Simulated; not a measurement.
Structure (in its standard cell), the input geometry of an electronic-structure calculation (not necessarily at equilibrium); the starting structure was generated, so it need not be a known form of this composition:

```cif
data_structure
_symmetry_space_group_name_H-M 'Im-3m'
_symmetry_Int_Tables_number 229
_cell_length_a 3.0875
_cell_length_b 3.0875
_cell_length_c 3.0875
_cell_angle_alpha 90.000
_cell_angle_beta 90.000
_cell_angle_gamma 90.000
_cell_volume 29.43
loop_
_atom_site_label
_atom_site_type_symbol
_atom_site_symmetry_multiplicity
_atom_site_Wyckoff_symbol
_atom_site_fract_x
_atom_site_fract_y
_atom_site_fract_z
_atom_site_occupancy
Pd1 Pd 2 a 0.00000 0.00000 0.00000 1
```

Predict the [210] zone-axis pattern (300 kV, kinematic, B = 0.8 Å²).

The spots form a centred rectangular net whose two shortest vectors correspond to d = 1.54 Å and 1.26 Å, 65.9° apart. They are 0 0 2 and 1 -2 1. The pattern has symmetry 2mm. The lattice centring (I) removes all reflections that break h + k + l = 2n.

Strongest reflections with d > 0.80 Å, one of each family (|F|² from tabulated Gaussian fits of the electron scattering factors, times a small damping for the curvature of the Ewald sphere):

| hkl | d (Å) | I (strongest = 100) |
| --- | --- | --- |
| 0 0 2 | 1.544 | 100 |
| 1 -2 1 | 1.260 | 59 |
| 1 -2 3 | 0.825 | 13 |

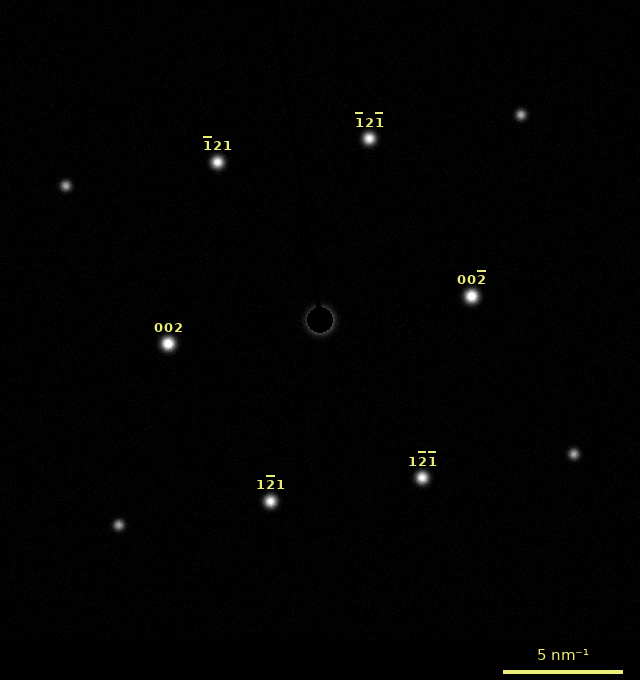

Calculated pattern, seen from the source side with [210] pointing towards the source.

The PBE single point behind this took 0.86 s on 4 threads (processor not recorded). The program was a development build.
